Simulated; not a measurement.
AlN: molecular dynamics (part 2 of 2)

Continued. System: AlN (24 atoms in the cell). Method: DFT, PBEsol, plane waves, PAW, no spin polarisation; cutoff 420 eV, 4×4×2 k-mesh, Fermi–Dirac smearing of 0.112 eV. The structure was built on a prototype by a generator. The geometry comes from this level: r2SCAN. It belongs to a series of runs on one base structure; here: NVT, Langevin thermostat at 1300 K.

Geometry of the input (Å; fractional positions):
```
0.0000  4.0377  4.0377
4.0377  0.0000  4.0377
6.0566  6.0566  0.0000
Al 0.0000  0.0000  0.0000
N  0.2500  0.2500  0.1667
Al 0.0000  -0.0000  0.3333
N  0.2500  0.2500  0.5000
Al 0.0000  -0.0000  0.6667
N  0.2500  0.2500  0.8333
Al 0.0000  0.5000  -0.0000
N  0.2500  0.7500  0.1667
Al 0.0000  0.5000  0.3333
N  0.2500  0.7500  0.5000
Al 0.0000  0.5000  0.6667
N  0.2500  0.7500  0.8333
Al 0.5000  0.0000  -0.0000
N  0.7500  0.2500  0.1667
Al 0.5000  -0.0000  0.3333
N  0.7500  0.2500  0.5000
Al 0.5000  -0.0000  0.6667
N  0.7500  0.2500  0.8333
Al 0.5000  0.5000  -0.0000
N  0.7500  0.7500  0.1667
Al 0.5000  0.5000  0.3333
N  0.7500  0.7500  0.5000
Al 0.5000  0.5000  0.6667
N  0.7500  0.7500  0.8333
```

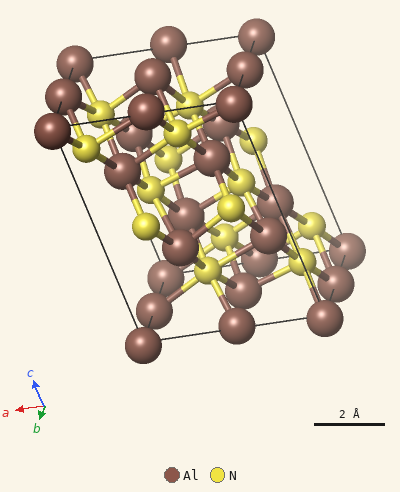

**Figure 1.** The geometry at step 20 of the log (ball-and-stick view of the reduced cell, seen at an oblique angle).

```
SCF converged after 7 iterations
Free energy (F): -10866.123172 eV
Harris-Foulkes:  -10866.123172 eV  (|F-HF|=5.33e-9)
Internal energy: -10866.123172 eV  (E = F + TS)
E sigma→0 (E₀):  -10866.123172 eV
Fermi energy:    13.577924 eV
--- Per-component energies (eV) ---
  E_band       = 457.933475
  E_kinetic    = 1958.748495
  E_local      = -2048.623017  (includes V_loc(G=0)·N_el)
  E_nonlocal   = 658.318874
  E_hartree    = 742.728852
  E_xc         = -1228.932770
  E_vxc        = -1317.475064  (∫ρ·V_xc dr)
  E_paw        = -6931.469946  (= ΣΔE_a)
  E_vpaw       = -278.493579  (= ΣTr[D̂ρ^β])
  E_aug_tail   = 0.001132  (compensation charges beyond the density's cutoff)
  E_ewald      = -4017.461647
  E_core_change = 0.566854  (= ΣΔE_core)
  E_smearing   = -0.000000  (= −TS)
  E_closure    = 0.000000  (closes the sum)
  Σ components = -10866.123172   (vs F -10866.123172, Δ=0.00e0)
--- Forces (eV/Å), atoms counted from 1 ---
  atom   1  Al    -1.74910642     0.54037545    -0.00618836
  atom   2  N     -1.00656915    -1.00900742    -0.12352720
  atom   3  Al     3.11922369    -0.48641351     1.06375537
  atom   4  N     -0.18797077     0.19203095     1.30574999
  atom   5  Al    -2.40592019     0.79558259    -0.34607252
  atom   6  N      0.82598256    -0.17846489    -2.59235604
  atom   7  Al    -0.23074574     2.40519201     0.65325167
  atom   8  N     -0.37684078    -0.45054412     1.62623951
  atom   9  Al    -0.00215376     0.15498015    -1.37794924
  atom  10  N     -0.15840951    -0.29642547    -1.60743483
  atom  11  Al     0.36395832    -1.24764917    -1.64964440
  atom  12  N      1.74467876    -0.17747538    -1.71104415
  atom  13  Al    -0.32669089    -1.90253601    -1.13370634
  atom  14  N      0.77583126    -0.81040834     0.41384009
  atom  15  Al     0.85527575     2.04977276    -0.46918970
  atom  16  N      0.11924874    -0.58376795     1.72170433
  atom  17  Al    -0.68819758    -0.26162158    -1.42378909
  atom  18  N      1.54388903     3.91918593    -0.29141851
  atom  19  Al    -0.20677238    -1.63480861     1.00564953
  atom  20  N     -0.28133034     0.38502745     0.78121057
  atom  21  Al     0.05475294     1.91763188     1.03891473
  atom  22  N     -0.05445585    -0.14624382    -0.26254860
  atom  23  Al    -1.15433822    -2.24855688     2.32951061
  atom  24  N     -0.57333413    -0.92585235     1.05504250
  max |Σ_I F_I| component: 5.33e-6 eV/Å
--- MD trajectory: 30 steps, t = 0.0 → 90.0 fs ---
  final state: T = 1077.7 K   F+E_penalty+E_count = -10866.12317229 eV   E_kin = 3.343419 eV
```

**File md.tsv**
```
# step	time_fs	lagrangian_ev	e_kin_ev	conserved_ev	temperature_k	n_scf	instantaneous_pressure_gpa	pulay_correction_pressure_gpa	volume_ang3	basis_selection	selection_volumetric_strain	selection_max_deviatoric_strain	pulay_correction_read	pulay_correction_kernel_widenings	a_ang	b_ang	c_ang	alpha_deg	beta_deg	gamma_deg	quantum_kinetic_energy_ev	gyration_radius_ang	target_temperature_k	e_deformation_potential
0	0.000000	-1.0869018559e4	3.8648739681e0	nan	1245.8333	7	nan	nan	nan	nan	nan	nan	nan	nan	nan	nan	nan	nan	nan	nan	nan	nan	nan	0.0000000000e0
1	3.000000	-1.0868690058e4	3.6332358446e0	nan	1171.1653	7	nan	nan	nan	nan	nan	nan	nan	nan	nan	nan	nan	nan	nan	nan	nan	nan	nan	0.0000000000e0
2	6.000000	-1.0867813564e4	3.3026189588e0	nan	1064.5917	7	nan	nan	nan	nan	nan	nan	nan	nan	nan	nan	nan	nan	nan	nan	nan	nan	nan	0.0000000000e0
3	9.000000	-1.0866697044e4	2.1227144167e0	nan	684.2522	8	nan	nan	nan	nan	nan	nan	nan	nan	nan	nan	nan	nan	nan	nan	nan	nan	nan	0.0000000000e0
4	12.000000	-1.0865730444e4	1.4420622461e0	nan	464.8455	8	nan	nan	nan	nan	nan	nan	nan	nan	nan	nan	nan	nan	nan	nan	nan	nan	nan	0.0000000000e0
5	15.000000	-1.0865211195e4	1.1450677169e0	nan	369.1100	7	nan	nan	nan	nan	nan	nan	nan	nan	nan	nan	nan	nan	nan	nan	nan	nan	nan	0.0000000000e0
6	18.000000	-1.0865207073e4	1.3443192561e0	nan	433.3383	7	nan	nan	nan	nan	nan	nan	nan	nan	nan	nan	nan	nan	nan	nan	nan	nan	nan	0.0000000000e0
7	21.000000	-1.0865530228e4	1.9727310833e0	nan	635.9054	7	nan	nan	nan	nan	nan	nan	nan	nan	nan	nan	nan	nan	nan	nan	nan	nan	nan	0.0000000000e0
8	24.000000	-1.0865884949e4	2.4186121855e0	nan	779.6341	7	nan	nan	nan	nan	nan	nan	nan	nan	nan	nan	nan	nan	nan	nan	nan	nan	nan	0.0000000000e0
9	27.000000	-1.0866110657e4	2.5641962083e0	nan	826.5628	6	nan	nan	nan	nan	nan	nan	nan	nan	nan	nan	nan	nan	nan	nan	nan	nan	nan	0.0000000000e0
10	30.000000	-1.0866215521e4	2.9129304028e0	nan	938.9765	7	nan	nan	nan	nan	nan	nan	nan	nan	nan	nan	nan	nan	nan	nan	nan	nan	nan	0.0000000000e0
11	33.000000	-1.0866253593e4	2.7704590927e0	nan	893.0512	7	nan	nan	nan	nan	nan	nan	nan	nan	nan	nan	nan	nan	nan	nan	nan	nan	nan	0.0000000000e0
12	36.000000	-1.0866344315e4	2.8212784325e0	nan	909.4327	7	nan	nan	nan	nan	nan	nan	nan	nan	nan	nan	nan	nan	nan	nan	nan	nan	nan	0.0000000000e0
13	39.000000	-1.0866455784e4	2.9650844803e0	nan	955.7882	7	nan	nan	nan	nan	nan	nan	nan	nan	nan	nan	nan	nan	nan	nan	nan	nan	nan	0.0000000000e0
14	42.000000	-1.0866559444e4	2.8752716367e0	nan	926.8373	6	nan	nan	nan	nan	nan	nan	nan	nan	nan	nan	nan	nan	nan	nan	nan	nan	nan	0.0000000000e0
15	45.000000	-1.0866647641e4	2.9257705860e0	nan	943.1155	7	nan	nan	nan	nan	nan	nan	nan	nan	nan	nan	nan	nan	nan	nan	nan	nan	nan	0.0000000000e0
16	48.000000	-1.0866712826e4	2.8539073937e0	nan	919.9506	7	nan	nan	nan	nan	nan	nan	nan	nan	nan	nan	nan	nan	nan	nan	nan	nan	nan	0.0000000000e0
17	51.000000	-1.0866711912e4	3.0040160933e0	nan	968.3378	7	nan	nan	nan	nan	nan	nan	nan	nan	nan	nan	nan	nan	nan	nan	nan	nan	nan	0.0000000000e0
18	54.000000	-1.0866644391e4	3.1319966775e0	nan	1009.5920	7	nan	nan	nan	nan	nan	nan	nan	nan	nan	nan	nan	nan	nan	nan	nan	nan	nan	0.0000000000e0
19	57.000000	-1.0866539295e4	3.1011352786e0	nan	999.6439	7	nan	nan	nan	nan	nan	nan	nan	nan	nan	nan	nan	nan	nan	nan	nan	nan	nan	0.0000000000e0
20	60.000000	-1.0866365563e4	3.0875357845e0	nan	995.2601	8	nan	nan	nan	nan	nan	nan	nan	nan	nan	nan	nan	nan	nan	nan	nan	nan	nan	0.0000000000e0
21	63.000000	-1.0866064856e4	2.9653733362e0	nan	955.8814	7	nan	nan	nan	nan	nan	nan	nan	nan	nan	nan	nan	nan	nan	nan	nan	nan	nan	0.0000000000e0
22	66.000000	-1.0865770271e4	2.6421222083e0	nan	851.6821	7	nan	nan	nan	nan	nan	nan	nan	nan	nan	nan	nan	nan	nan	nan	nan	nan	nan	0.0000000000e0
23	69.000000	-1.0865630285e4	2.4744281073e0	nan	797.6263	7	nan	nan	nan	nan	nan	nan	nan	nan	nan	nan	nan	nan	nan	nan	nan	nan	nan	0.0000000000e0
24	72.000000	-1.0865633924e4	2.2662445091e0	nan	730.5188	7	nan	nan	nan	nan	nan	nan	nan	nan	nan	nan	nan	nan	nan	nan	nan	nan	nan	0.0000000000e0
25	75.000000	-1.0865837201e4	2.6929448005e0	nan	868.0646	7	nan	nan	nan	nan	nan	nan	nan	nan	nan	nan	nan	nan	nan	nan	nan	nan	nan	0.0000000000e0
26	78.000000	-1.0866087888e4	3.1032184682e0	nan	1000.3154	7	nan	nan	nan	nan	nan	nan	nan	nan	nan	nan	nan	nan	nan	nan	nan	nan	nan	0.0000000000e0
27	81.000000	-1.0866188226e4	3.0444275709e0	nan	981.3643	7	nan	nan	nan	nan	nan	nan	nan	nan	nan	nan	nan	nan	nan	nan	nan	nan	nan	0.0000000000e0
28	84.000000	-1.0866177776e4	2.9313457695e0	nan	944.9126	6	nan	nan	nan	nan	nan	nan	nan	nan	nan	nan	nan	nan	nan	nan	nan	nan	nan	0.0000000000e0
29	87.000000	-1.0866134447e4	3.0137727811e0	nan	971.4828	6	nan	nan	nan	nan	nan	nan	nan	nan	nan	nan	nan	nan	nan	nan	nan	nan	nan	0.0000000000e0
30	90.000000	-1.0866123172e4	3.3434185122e0	nan	1077.7434	7	nan	nan	nan	nan	nan	nan	nan	nan	nan	nan	nan	nan	nan	nan	nan	nan	nan	0.0000000000e0
```

**Trajectory as extended XYZ (Å, eV, eV/Å), 4 of the 31 frames kept, from step=0 to step=30**
```
24
Lattice="0.0000 4.0377 4.0377 4.0377 0.0000 4.0377 6.0566 6.0566 0.0000" Properties=species:S:1:pos:R:3:forces:R:3 step=0 time_fs=0.0 energy=-10869.01856 temperature=1245.8
Al    0.0000    0.0000    0.0000    0.0000   0.0000   0.0000
N     2.0189    2.0189    2.0189    0.0000   0.0000   0.0000
Al    2.0189    2.0189    0.0000    0.0000   0.0000   0.0000
N     4.0377    4.0377    2.0189    0.0000   0.0000   0.0000
Al    4.0377    4.0377    0.0000    0.0000   0.0000   0.0000
N     6.0566    6.0566    2.0189    0.0000   0.0000   0.0000
Al    2.0189    0.0000    2.0189    0.0000   0.0000   0.0000
N     4.0377    2.0189    4.0377    0.0000   0.0000   0.0000
Al    4.0377    2.0189    2.0189    0.0000   0.0000   0.0000
N     6.0566    4.0377    4.0377    0.0000   0.0000   0.0000
Al    6.0566    4.0377    2.0189    0.0000   0.0000   0.0000
N     8.0755    6.0566    4.0377    0.0000   0.0000   0.0000
Al    0.0000    2.0189    2.0189    0.0000   0.0000   0.0000
N     2.0189    4.0377    4.0377    0.0000   0.0000   0.0000
Al    2.0189    4.0377    2.0189    0.0000   0.0000   0.0000
N     4.0377    6.0566    4.0377    0.0000   0.0000   0.0000
Al    4.0377    6.0566    2.0189    0.0000   0.0000   0.0000
N     6.0566    8.0755    4.0377    0.0000   0.0000   0.0000
Al    2.0189    2.0189    4.0377    0.0000   0.0000   0.0000
N     4.0377    4.0377    6.0566    0.0000   0.0000   0.0000
Al    4.0377    4.0377    4.0377    0.0000   0.0000   0.0000
N     6.0566    6.0566    6.0566    0.0000   0.0000   0.0000
Al    6.0566    6.0566    4.0377    0.0000   0.0000   0.0000
N     8.0755    8.0755    6.0566    0.0000   0.0000   0.0000
24
Lattice="0.0000 4.0377 4.0377 4.0377 0.0000 4.0377 6.0566 6.0566 0.0000" Properties=species:S:1:pos:R:3:forces:R:3 step=10 time_fs=30.0 energy=-10866.21552 temperature=939.0
Al    0.0840   -0.0044   -0.1751   -1.6673   0.6714   2.0080
N     1.9751    1.9957    2.0685    0.9591   1.4451  -0.2304
Al    1.9992    2.0218   -0.0633    0.3923   0.1471   1.8312
N     4.1231    4.0080    2.1499   -0.6613   2.4844  -1.1645
Al    4.0153    4.0869   -0.0574    0.6963  -0.9541   0.5561
N     6.0536    6.1028    1.8659   -0.9867  -1.8687   1.3930
Al    1.8603   -0.0679    2.1096    2.1275   2.3637  -1.0856
N     4.0224    1.9764    4.0413   -0.2584   1.1361  -0.1151
Al    3.9988    2.2326    2.0941   -0.7469  -4.0544  -0.9455
N     6.0926    3.9658    4.1327    0.3445   0.6398  -0.7750
Al    6.0837    3.9829    1.9186   -0.2241   0.4122  -0.1431
N     7.9505    6.0104    4.0691    1.3109  -0.4613  -0.1133
Al   -0.0096    2.0385    1.9785    0.4995  -0.4534  -0.5722
N     2.0554    4.1787    4.1005   -0.1068  -2.0295  -1.2465
Al    1.9666    4.0396    2.1317    0.3224  -0.1199  -1.2550
N     4.1729    6.0994    4.0655   -1.5023   0.2281  -0.7486
Al    4.0545    5.9662    2.1007    0.2099   0.9406  -1.4226
N     6.1619    8.0700    3.8822   -2.1093   0.5792   2.2638
Al    1.9860    2.1306    4.1101    1.2819  -1.4552  -1.8243
N     3.9590    4.0865    6.0162    0.9657  -0.6673   0.5347
Al    4.1712    4.0433    4.0971   -1.6725   0.3297   0.7394
N     5.9774    6.0720    6.0628    1.5764  -0.3152   0.2069
Al    6.0611    5.9736    3.9930   -0.0054   1.1069   0.6955
N     8.0698    8.0752    5.9897   -0.7454  -0.1051   1.4130
24
Lattice="0.0000 4.0377 4.0377 4.0377 0.0000 4.0377 6.0566 6.0566 0.0000" Properties=species:S:1:pos:R:3:forces:R:3 step=20 time_fs=60.0 energy=-10866.36556 temperature=995.3
Al   -0.0203    0.0543    0.1282    0.7932  -0.0689  -1.4103
N     1.9764    2.0996    1.9450    1.2944  -0.5832   0.2235
Al    1.9593    2.0225   -0.0650   -0.5099   1.2735   0.1382
N     4.0869    4.2074    1.8781   -0.1838  -1.8306   1.3082
Al    4.0701    4.0572    0.0045   -0.7270   0.2028  -0.5982
N     6.1828    6.1077    2.0409   -1.4267   0.6793  -0.3246
Al    2.0573    0.1240    1.9430   -0.5842  -1.8362   0.7832
N     4.0136    2.0856    4.0606    0.6746  -0.8314  -1.0201
Al    4.0064    1.8523    1.8852    0.5581   1.9583   1.5500
N     6.0038    4.0434    3.8364   -0.0285  -0.2552   1.6335
Al    6.1411    3.9199    1.8351   -0.9242   1.4145   2.8754
N     8.1348    6.1049    3.9740   -0.8288   0.2542   0.9513
Al   -0.0106    2.0953    2.1349    0.1465  -0.1525  -1.2437
N     2.0696    3.9557    3.9730   -0.7702   1.5934   0.6940
Al    2.1529    4.0803    2.0187   -1.1999  -1.5430  -0.9422
N     3.9204    6.0965    4.0260    1.5956  -0.6132  -0.1790
Al    4.0484    6.1337    1.9725    0.7981  -0.4724   0.4174
N     6.1026    8.1845    4.0566    0.1137  -1.7013  -0.6007
Al    2.1054    1.9536    3.9697   -0.6817   1.5204   0.3655
N     4.0039    4.0155    6.1254    0.4785   1.1760  -1.1474
Al    3.9512    4.1065    3.9885    2.2775  -1.3850  -0.5304
N     6.1112    5.9439    5.9844   -1.3613   1.8307  -0.4414
Al    6.0877    5.9466    3.9693    0.1425   0.1960  -0.5405
N     8.0910    8.1063    6.1668    0.3536  -0.8261  -1.9618
24
Lattice="0.0000 4.0377 4.0377 4.0377 0.0000 4.0377 6.0566 6.0566 0.0000" Properties=species:S:1:pos:R:3:forces:R:3 step=30 time_fs=90.0 energy=-10866.12317 temperature=1077.7
Al   -0.0189   -0.0066    0.0136   -1.7491   0.5404  -0.0062
N     1.9813    2.0588    1.9219   -1.0066  -1.0090  -0.1235
Al    1.7625    2.0813   -0.2018    3.1192  -0.4864   1.0638
N     4.0098    4.0282    1.8919   -0.1880   0.1920   1.3057
Al    4.1447    3.9642    0.0120   -2.4059   0.7956  -0.3461
N     6.0163    6.0948    2.0775    0.8260  -0.1785  -2.5924
Al    2.0129   -0.1100    1.8907   -0.2307   2.4052   0.6533
N     3.9450    2.0496    3.7979   -0.3768  -0.4505   1.6262
Al    3.9923    1.9800    1.8700   -0.0022   0.1550  -1.3779
N     5.9972    4.0877    4.0522   -0.1584  -0.2964  -1.6074
Al    6.0064    4.1356    2.1423    0.3640  -1.2476  -1.6496
N     8.0441    6.0675    4.0972    1.7447  -0.1775  -1.7110
Al   -0.0168    2.1475    2.0510   -0.3267  -1.9025  -1.1337
N     1.8641    4.0952    3.8993    0.7758  -0.8104   0.4138
Al    1.9190    3.9621    1.9046    0.8553   2.0498  -0.4692
N     3.9187    6.0850    3.8661    0.1192  -0.5838   1.7217
Al    3.9930    6.1258    2.0270   -0.6882  -0.2616  -1.4238
N     5.9873    7.9543    3.9968    1.5439   3.9192  -0.2914
Al    2.0048    2.0992    3.8806   -0.2068  -1.6348   1.0056
N     3.9744    4.0206    5.8721   -0.2813   0.3850   0.7812
Al    3.9483    3.9945    3.8208    0.0548   1.9176   1.0389
N     5.9899    6.1164    5.9782   -0.0545  -0.1462  -0.2625
Al    6.1693    6.1508    3.9296   -1.1543  -2.2486   2.3295
N     8.0960    8.1505    5.8972   -0.5733  -0.9259   1.0550
```

**Results in brief**

| quantity | value |
| --- | --- |
| outcome | finished |
| mean temperature over the second half | 938 K |
| trajectory | 30 steps, 90 fs |
| ensemble | nvt_langevin |
| temperature in the input | 1300 K |
| time step | 3.0 fs |
| space group of the start (tolerance 0.01 Å) | Fm-3m (225) |
| electrons treated | 96 |
| potential energy (free energy of the electrons) (last step) | −10866.1232 eV |
| Fermi energy (last step) | 13.578 eV |
| largest force (length of the vector) (last step) | 4.222 eV/Å |
| wall time | 4.3 min (CPU time 17 min) |
| peak memory | 0.8 GiB |

**Remarks**

So short a trajectory is not equilibrated. The logged temperature at the start can lie below the typed one, since it is counted over all degrees of freedom.

Hardware used: 4 threads of Arm Neoverse N1. The host was shared with other jobs. The program was a development build.
